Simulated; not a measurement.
**Sb2Ru: a changed input and its effect**

System: Sb2Ru (P1, 3 atoms in the cell).
Method of run 1: DFT PBEsol, scalar-relativistic, plane waves, PAW, no spin polarisation.

The structure was built on a prototype by a generator; it need not be a known phase. Text and figures count atoms from 1; the logs count them from 0 in places.

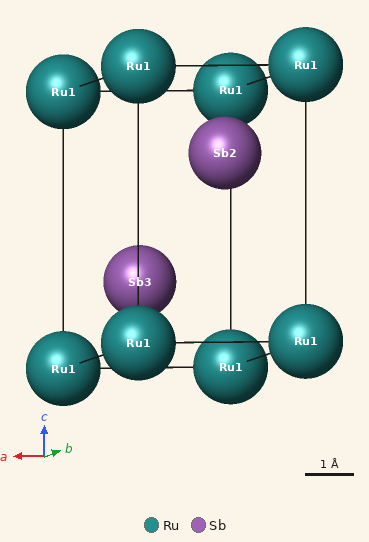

Fig. 1: The input geometry (spheres-only view of the cell of the calculation, set on other vectors, seen at an oblique angle; atoms are numbered from 1 in the order of the input).

### The input, run 1
```yaml
crystal:
  lattice:
    - [3.5265094451, 0.0, 0.0]
    - [-1.7632547225, 3.0540467661, 0.0]
    - [0.0, 0.0, 5.9087968909]
  atoms:
    - { symbol: Ru, position: [0.0, 0.0, 0.0] }
    - { symbol: Sb, position: [0.3333333333, 0.6666666667, 0.2866812449] }
    - { symbol: Sb, position: [0.72337997, 0.3333333333, 0.7133187551] }
basis:
  ecutwfc: 420
  ecutrho_ratio: 4
kpoints:
  mp_grid: { grid: [10, 10, 6] }
hamiltonian:
  xc: pbesol
scf:
  occupations: { method: gaussian, width: 0.05 }
output:
  forces: true
  stress: true
  eigenvalues: true
```

Hardware: 4 threads of an Arm (aarch64) CPU, shared host.

### Output, shortened to warnings, some set-up lines, iterations and results (run 1)
```
Basis set: ecut = 420 eV, 1237 PW (Γ), exchange–correlation on 48×48×80 points (8 copies of the dense FFT grid, shifted against one another)
Symmetry: 1 space group operations
k-points: 304 of 600 (time reversal used)
Initial density: superposition of atomic densities (neutral atoms: chi_scale 0, normalization atom), corrected by the library's trained network
[...]
SCF iter   1: F=—  HF=-18632.424510 eV  |F-HF|=—  |Δ(HF+E_count)|=         —  Δρ=5.81e-3  dr2=1.37e-2  ethr=1.77e-3  ⟨swp⟩=6.1  Hψ=37006  notcnv=0
SCF iter   2: F=—  HF=-18632.421015 eV  |F-HF|=—  |Δ(HF+E_count)|=   3.49e-3  Δρ=2.84e-3  dr2=3.64e-3  ethr=2.98e-5  ⟨swp⟩=2.5  Hψ=16311  notcnv=0  defer=1
SCF iter   3: F=—  HF=-18632.419989 eV  |F-HF|=—  |Δ(HF+E_count)|=   1.03e-3  Δρ=4.59e-4  dr2=3.59e-4  ethr=7.91e-6  ⟨swp⟩=3.0  Hψ=15520  notcnv=0  defer=1
SCF iter   4: F=—  HF=-18632.419929 eV  |F-HF|=—  |Δ(HF+E_count)|=   5.97e-5  Δρ=1.44e-4  dr2=2.37e-5  ethr=7.81e-7  ⟨swp⟩=2.1  Hψ=9757  notcnv=0  defer=1
SCF iter   5: F=—  HF=-18632.419938 eV  |F-HF|=—  |Δ(HF+E_count)|=   8.55e-6  Δρ=4.64e-5  dr2=2.83e-6  ethr=5.16e-8  ⟨swp⟩=2.0  Hψ=12892  notcnv=0  defer=1
SCF iter   6: F=—  HF=-18632.419937 eV  |F-HF|=—  |Δ(HF+E_count)|=   4.07e-7  Δρ=1.26e-5  dr2=1.52e-7  ethr=6.15e-9  ⟨swp⟩=2.0  Hψ=11613  notcnv=0  defer=1
SCF iter   7: F=-18632.419937 eV  HF=-18632.419937 eV  |F-HF|=9.11e-9  |Δ(HF+E_count)|=   1.64e-8  Δρ=4.46e-6  dr2=1.89e-8  ethr=2.17e-10  ⟨swp⟩=6.6  Hψ=30379  notcnv=0
SCF 1 converged in 7 iterations: F = -18632.419937 eV  dr2 = 1.89e-8
SCF converged after 7 iterations
Free energy (F): -18632.419937 eV
Harris-Foulkes:  -18632.419937 eV  (|F-HF|=9.11e-9)
Internal energy: -18632.416581 eV  (E = F + TS)
E sigma→0 (E₀):  -18632.418259 eV
Entropy (-TS):   -0.003357 eV (-1.119 meV/atom)
Fermi energy:    14.702503 eV
--- Per-component energies (eV) ---
  E_band       = -379.550133
  E_kinetic    = 935.754326
  E_local      = -4601.806860  (includes V_loc(G=0)·N_el)
  E_nonlocal   = 1078.655676
  E_hartree    = 1929.354490
  E_xc         = -465.931848
  E_vxc        = -433.983620  (∫ρ·V_xc dr)
  E_paw        = -12402.750052  (= ΣΔE_a)
  E_vpaw       = -1216.872962  (= ΣTr[D̂ρ^β])
  E_aug_tail   = -0.000203  (compensation charges beyond the density's cutoff)
  E_ewald      = -5106.609121
  E_core_change = 0.917010  (= ΣΔE_core)
  E_smearing   = -0.003357  (= −TS)
  E_closure    = 0.000000  (closes the sum)
  Σ components = -18632.419937   (vs F -18632.419937, Δ=0.00e0)
--- Forces (eV/Å), atoms counted from 1 ---
  atom   1  Ru     0.72117010    -0.18589872     0.28092693
  atom   2  Sb     0.23361294     0.01607763    -0.04525538
  atom   3  Sb    -0.95479163     0.16982038    -0.23567148
  max |Σ_I F_I| component: 8.58e-6 eV/Å
--- Stress (GPa, compression-positive) ---
        0.684607      -1.774043       3.428932
       -1.774043       0.515450      -0.949490
        3.428934      -0.949490       1.341028
  P = ⅓ Tr σ = 0.8470 GPa (8.470 kbar)
```

For run 2 the input was changed thus:
```diff
-    - [3.5265094451, 0.0, 0.0]
-    - [-1.7632547225, 3.0540467661, 0.0]
-    - [0.0, 0.0, 5.9087968909]
+    - [3.5265094451, 0.0, -0.0352650945]
+    - [-1.7632547225, 3.0540467661, 0.0176325472]
+    - [-0.0590879689, 0.0, 5.9087968909]
-    - { symbol: Sb, position: [0.72337997, 0.3333333333, 0.7133187551] }
+    - { symbol: Sb, position: [0.6666666667, 0.3333333333, 0.7133187551] }
```

Predict how the results change.

With the same functional and potentials, run 2 lies 29.4 meV per atom lower. The pressure goes from 0.85 to 0.03 GPa. The largest force goes from 0.998 to 0.137 eV/Å. The number of SCF iterations is the same. The plane waves at Γ go from 1237 to 1249.

### Output, shortened to warnings, some set-up lines, iterations and results (run 2)
```
Basis set: ecut = 420 eV, 1249 PW (Γ), exchange–correlation on 48×48×80 points (8 copies of the dense FFT grid, shifted against one another)
Symmetry: 2 space group operations
k-points: 304 of 600
Initial density: superposition of atomic densities (neutral atoms: chi_scale 0, normalization atom), corrected by the library's trained network
[...]
SCF iter   1: F=—  HF=-18632.512644 eV  |F-HF|=—  |Δ(HF+E_count)|=         —  Δρ=5.69e-3  dr2=1.26e-2  ethr=1.77e-3  ⟨swp⟩=6.1  Hψ=36969  notcnv=0
SCF iter   2: F=—  HF=-18632.509266 eV  |F-HF|=—  |Δ(HF+E_count)|=   3.38e-3  Δρ=2.77e-3  dr2=3.40e-3  ethr=2.74e-5  ⟨swp⟩=2.5  Hψ=16377  notcnv=0  defer=1
SCF iter   3: F=—  HF=-18632.508290 eV  |F-HF|=—  |Δ(HF+E_count)|=   9.76e-4  Δρ=4.45e-4  dr2=3.83e-4  ethr=7.40e-6  ⟨swp⟩=3.0  Hψ=15485  notcnv=0  defer=1
SCF iter   4: F=—  HF=-18632.508226 eV  |F-HF|=—  |Δ(HF+E_count)|=   6.31e-5  Δρ=1.36e-4  dr2=2.64e-5  ethr=8.33e-7  ⟨swp⟩=2.1  Hψ=9685  notcnv=0  defer=1
SCF iter   5: F=—  HF=-18632.508235 eV  |F-HF|=—  |Δ(HF+E_count)|=   8.80e-6  Δρ=4.55e-5  dr2=2.89e-6  ethr=5.74e-8  ⟨swp⟩=2.0  Hψ=12383  notcnv=0  defer=1
SCF iter   6: F=—  HF=-18632.508235 eV  |F-HF|=—  |Δ(HF+E_count)|=   4.43e-7  Δρ=1.22e-5  dr2=1.27e-7  ethr=6.27e-9  ⟨swp⟩=2.0  Hψ=12524  notcnv=0  defer=1
SCF iter   7: F=-18632.508235 eV  HF=-18632.508235 eV  |F-HF|=8.57e-9  |Δ(HF+E_count)|=   1.31e-8  Δρ=4.30e-6  dr2=1.69e-8  ethr=2.17e-10  ⟨swp⟩=6.4  Hψ=30460  notcnv=0
SCF 1 converged in 7 iterations: F = -18632.508235 eV  dr2 = 1.69e-8
SCF converged after 7 iterations
Free energy (F): -18632.508235 eV
Harris-Foulkes:  -18632.508235 eV  (|F-HF|=8.57e-9)
Internal energy: -18632.505884 eV  (E = F + TS)
E sigma→0 (E₀):  -18632.507059 eV
Entropy (-TS):   -0.002351 eV (-0.784 meV/atom)
Fermi energy:    14.695898 eV
--- Per-component energies (eV) ---
  E_band       = -379.438491
  E_kinetic    = 935.384645
  E_local      = -4594.260794  (includes V_loc(G=0)·N_el)
  E_nonlocal   = 1078.534655
  E_hartree    = 1925.792827
  E_xc         = -465.834669
  E_vxc        = -433.859153  (∫ρ·V_xc dr)
  E_paw        = -12402.704225  (= ΣΔE_a)
  E_vpaw       = -1216.817710  (= ΣTr[D̂ρ^β])
  E_aug_tail   = -0.000202  (compensation charges beyond the density's cutoff)
  E_ewald      = -5110.335131
  E_core_change = 0.917010  (= ΣΔE_core)
  E_smearing   = -0.002351  (= −TS)
  E_closure    = 0.000000  (closes the sum)
  Σ components = -18632.508235   (vs F -18632.508235, Δ=0.00e0)
--- Forces (eV/Å), atoms counted from 1 ---
  atom   1  Ru     0.00000000     0.00000000     0.00000000
  atom   2  Sb     0.13705086    -0.00505326     0.00320652
  atom   3  Sb    -0.13705086     0.00505326    -0.00320652
  max |Σ_I F_I| component: 0.00e0 eV/Å
--- Stress (GPa, compression-positive) ---
        0.070313      -0.924671       1.716343
       -0.924671       0.019863      -0.040611
        1.716343      -0.040611       0.002782
  P = ⅓ Tr σ = 0.0310 GPa (0.310 kbar)
```

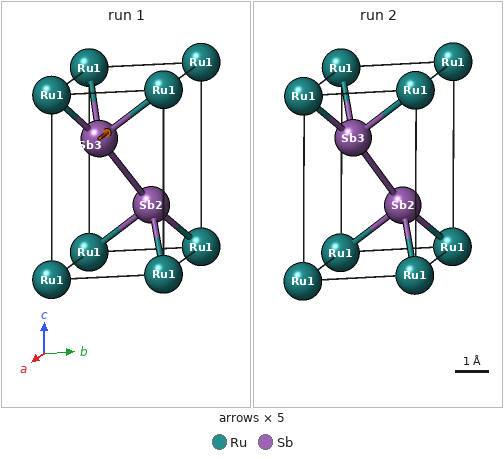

Fig. 2: The two input geometries at one scale (ball-and-stick view of the cell of the calculation, seen slightly off an axis). The orange arrows on the first give the shifts of the atoms relative to the cell, magnified 5 times. The largest move relative to the cell is that of Sb3, 0.20 Å. Ru stays in place. The drawn cell changes at constant volume: a = b stay at 3.527 Å, c stays at 5.909 Å, α 90.0° → 89.4°, β 90.0° → 91.1°. Among the contacts that change: Sb2–Sb3 3.353 → 3.213 Å, Ru1–Sb3 2.786 → 2.671 Å, Ru1–Sb2 2.649 → 2.671 Å.

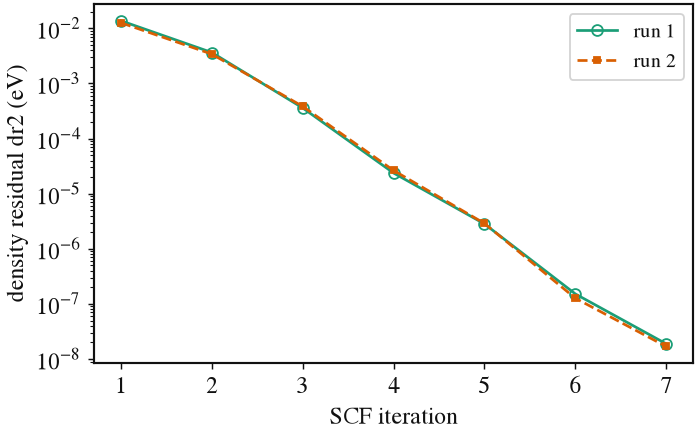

Fig. 3: Convergence of the two runs: density residual dr2 against the SCF iteration. Run 1 takes 7 iterations in all, and run 2 takes 7.

### The two runs side by side

```csv
quantity,run 1,run 2
outcome,converged,converged
free energy per atom (eV),−6210.8066,−6210.8361
"energy per atom, smearing taken to zero (eV)",−6210.8061,−6210.8357
gap on the mesh (eV),0.00,0.00
pressure (GPa),0.85,0.03
largest force (eV/Å),0.998,0.137
SCF iterations,7,7
irreducible k-points,304,304
plane waves at Γ,1237,1249
wall time (shared host),18 s,11 s
```
